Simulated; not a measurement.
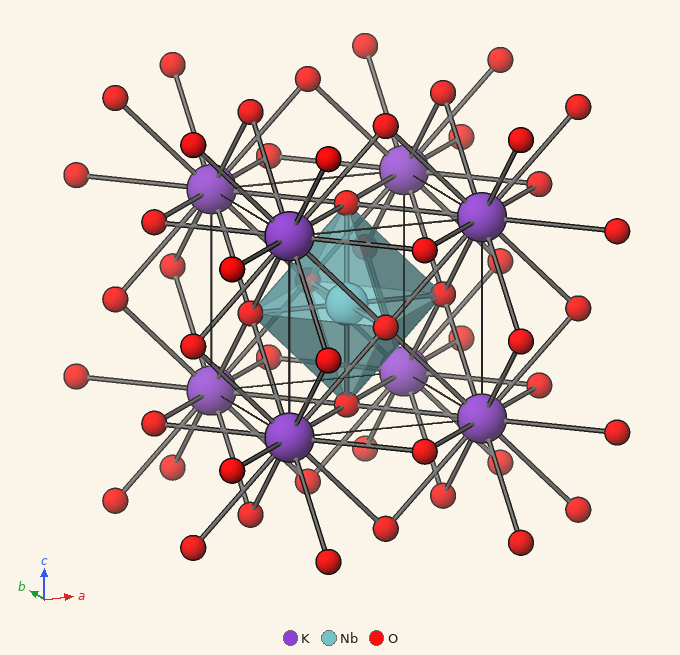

The crystal in a polyhedral representation, seen slightly off an axis. The wireframe shows the conventional unit cell. Some neighbours outside the box are added.

KNbO$_{3}$, cubic perovskite, space group Pm-3m (No. 221), a = 3.996 Å, b = 3.996 Å, c = 3.996 Å, α = 90.00°, β = 90.00°, γ = 90.00°. It goes back to a structure type filled with these elements by a generator (whether the compound takes this form wasn't checked). Earlier steps of the study may have refined or changed the cell and positions. An electronic-structure calculation with the program was run on it.

This one geometry was computed with an electronic-structure code (DFT, plane waves, PAW) at six levels of theory: PBE0, dielectric-dependent PBE0 (fraction 1/eps_inf of PBE), HSE06, LDA, PBE with spin-orbit coupling and PBE. It was relaxed beforehand with r2SCAN.

Q: Which level gives the highest pressure at this volume, and what does that say about its equilibrium volume?

A: Highest: PBE with spin-orbit coupling (4.1 GPa) and PBE (4.1 GPa), which points to the largest equilibrium volume. Lowest, with the smallest volume: LDA (-6.2 GPa). Levels within 0.5 GPa of each other can't be told apart.

Q: How does the band gap change with the level of theory?

A: LDA: a gap of 1.49 eV, indirect; PBE with spin-orbit coupling: a gap of 1.53 eV, indirect; PBE: a gap of 1.57 eV, indirect; dielectric-dependent PBE0 (fraction 1/eps_inf of PBE): a gap of 2.78 eV, indirect; HSE06: a gap of 2.81 eV, indirect; PBE0: a gap of 3.55 eV, indirect.

Q: Collect the results in a table.

A:
| level | cutoff (eV) | k-mesh of the run's cell | gap (eV) | pressure (GPa) |
| --- | --- | --- | --- | --- |
| PBE0 | 420 | 4×4×4 | 3.55 | -2.3 |
| dielectric-dependent PBE0 (fraction 1/eps_inf of PBE) | 420 | 4×4×4 | 2.78 | 0.0 |
| HSE06 | 420 | 4×4×4 | 2.81 | -2.2 |
| LDA | 420 | 6×6×6 | 1.49 | -6.2 |
| PBE with spin-orbit coupling | 420 | 6×6×6 | 1.53 | 4.1 |
| PBE | 420 | 6×6×6 | 1.57 | 4.1 |

Gaps are taken on the k-mesh, the band path or extra points of each run.

Run times: 6 timed runs behind this (inputs of 5 atoms) took 0.59 to 15 s of wall time each (median 6.7 s), on 4 threads of Intel Xeon 6975P-C (Granite Rapids). Of these: LDA single point, 0.59 s; PBE band structure, 0.78 s; PBE0 single point, 11 s; HSE06 single point, 11 s. Launch command: `dft run input.yaml --threads 4 --pin off --max-ram 7372MiB --backend cpu --events-out ev --progress --plain --runs-dir out`. The times give a sense of scale, and aren't a controlled comparison. The hosts were shared, so the times are rough. The program was a development build.
